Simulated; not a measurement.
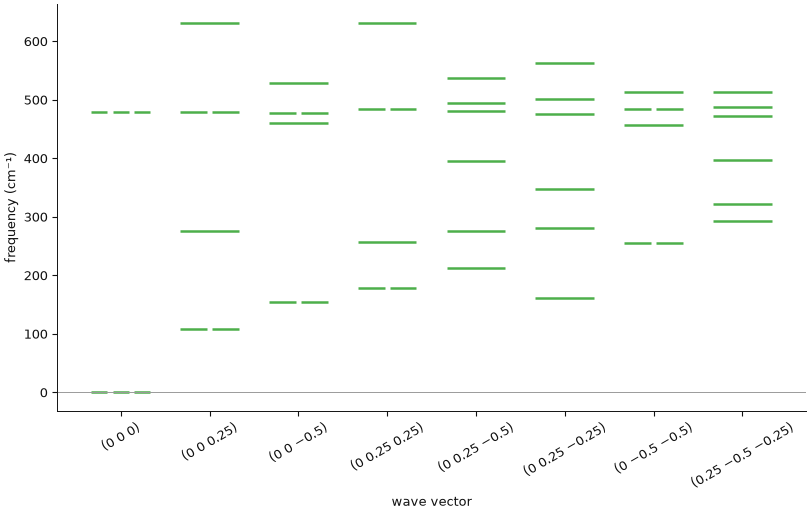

Plotted: phonon frequencies at several wave vectors (in fractions of the reciprocal vectors of the given cell). Imaginary frequencies are drawn as negative.

How it was computed, with an electronic-structure code: harmonic phonon frequencies at the irreducible points of a q mesh with atoms at rest in the given cell, q in fractions of the reciprocal cell vectors, no long-range term at q = 0, imaginary frequencies are negative, the first points where there are many; plane waves with PAW datasets. Level: PBE, no spin polarisation.

> For which of these solids was it computed?
A. MgO, F-43m (No. 216), 12.3 Å³/atom
B. NaI, P6_3mc (No. 186), 45.8 Å³/atom
C. LiCl, F-43m (No. 216), 21.0 Å³/atom

A, MgO: modes from 0.0 to 632.1 cm⁻¹. The others give: NaI, modes from 0.0 to 153.6 cm⁻¹; LiCl, modes from 0.0 to 407.6 cm⁻¹.

Timing: 3 timed runs behind this (PBE phonon) needed 1.9 to 7.2 min of wall time each, on one thread of various Arm Neoverse and Intel Xeon processors. The hosts were shared, so the times are rough. The program was a development build.
